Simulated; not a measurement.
System: Al₂GaN₃, space group P31m (No. 157) (cell built by us, not taken from a database).

Input file:
```
crystal:
  lattice:
    - [5.4684966423, 0.0, 0.0]
    - [-2.7342483211, 4.7358570127, 0.0]
    - [0.0, 0.0, 5.1037066491]
  atoms:
    - { symbol: Al, position: [0.6688037239, 0.0, 0.9972592712] }
    - { symbol: Al, position: [0.3311962761, 0.3311962761, 0.9972592712] }
    - { symbol: Al, position: [0.0, 0.6688037239, 0.9972592712] }
    - { symbol: Al, position: [0.0, 0.0, 0.4986446753] }
    - { symbol: Ga, position: [0.6666666667, 0.3333333333, 0.4985577224] }
    - { symbol: Ga, position: [0.3333333333, 0.6666666667, 0.4985577224] }
    - { symbol: "N", position: [0.6755295031, 0.0, 0.3715340327] }
    - { symbol: "N", position: [0.3244704969, 0.3244704969, 0.3715340327] }
    - { symbol: "N", position: [0.0, 0.6755295031, 0.3715340327] }
    - { symbol: "N", position: [0.0, 0.0, 0.8738132129] }
    - { symbol: "N", position: [0.6666666667, 0.3333333333, 0.8870228777] }
    - { symbol: "N", position: [0.3333333333, 0.6666666667, 0.8870228777] }
basis:
  ecutwfc: 420
kpoints:
  mp_grid: { grid: [6, 6, 6] }
hamiltonian:
  xc: pbe
scf:
  occupations: { method: fixed }
output:
  forces: true
  stress: true
  eigenvalues: true
  polarization: {}
elastic:
  mode: relaxed_ion
  stencil: two_point
```

Command:
```bash
dft run input.yaml --threads 4 --pin off --max-ram 8192MiB --backend cpu --events-out ev --progress --plain --runs-dir out
```

Calculation: proper piezoelectric stress tensor of an insulator from Berry phases at small strains, Voigt columns xx yy zz yz xz xy, Cartesian axes of the cell vectors; plane waves with PAW datasets, Γ-centred k mesh. Level: PBE, no spin polarisation.

- wave cutoff: 420 eV
- k mesh: 6×6×6
- occupations: fixed
- pressure: 0 GPa
- ions: relaxed
- strain amplitude: 0.002

Describe the result: the piezoelectric tensor e in Voigt notation.

The largest component is e33 = 1.06 C/m². Eight components exceed 1 % of the largest: e11 = −0.02, e12 = 0.02, e15 = −0.29, e24 = −0.29, e26 = 0.02, e31 = −0.48, e32 = −0.48, e33 = 1.06 C/m².

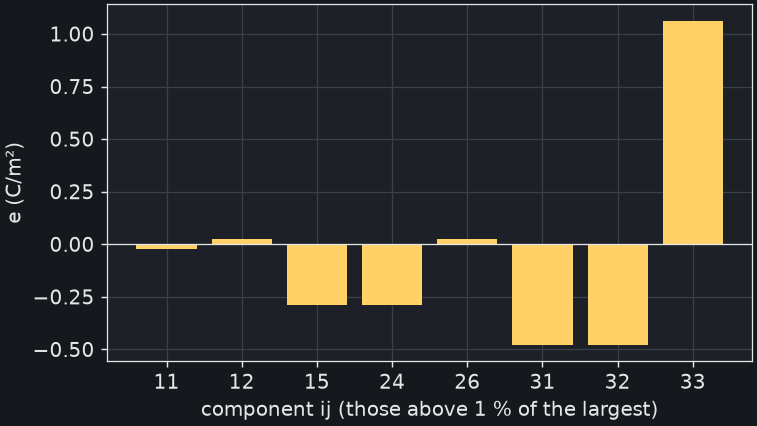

A run of the PBE elastic-constant calculation behind this (12 atoms in its input) needed 4.7 min on 4 threads of Intel Xeon 6975P-C (Granite Rapids), with a peak memory of 0.94 GiB. The host was shared with other jobs. The program was a development build.
